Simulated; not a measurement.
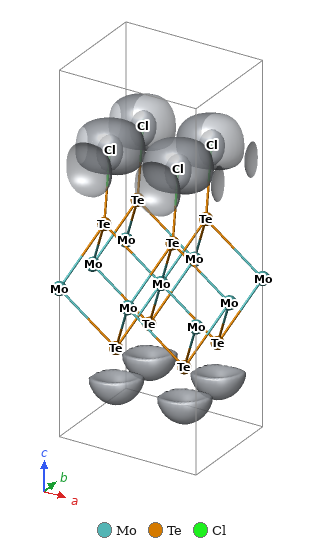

*Te2MoCl (slab). Isosurface of the electron localisation function at 0.75 (grey), seen slightly off an axis. Core shells and regions of very low density are left out. Sticks mark near contacts.*

Relaxed with some atoms or directions held in place (force components of up to 0.3 eV/Å remain); PAW files of the earlier set (soft_1); the program warned that a starting moment wasn't kept; spin-polarised, but the moments vanished.

Level of theory: DFT PBE+D3(BJ), scalar-relativistic, plane waves, PAW.

Question: Where are the electrons localised?

Answer: At this value the surface marks out one lobe on Te, pointing away from the bonds (lone pairs) and one region wrapped around Cl (its valence shell), counted in one cell of 4 atoms. Counts are for one cell; the picture repeats the cell along the surface.

Values along some short contacts:
Te–Cl (2.47 Å): the ELF peaks at about 0.75 in the valence shell of Cl, 0.8 Å from its nucleus, and is about 0.45 at the midpoint. Te–Mo (2.73 Å): the ELF is about 0.45 at the midpoint.

Cost: a run of the PBE+D3(BJ) relaxation behind this (4 atoms in its input) took 24 s on 2 threads of AMD EPYC 9R45 (Zen 5), with a peak memory of 0.79 GiB. Command: `dft run input.yaml --threads 2 --pin off --max-ram 6144MiB --backend cpu --events-out ev --progress --plain --runs-dir out`. The host was shared with other jobs. The program was a development build.
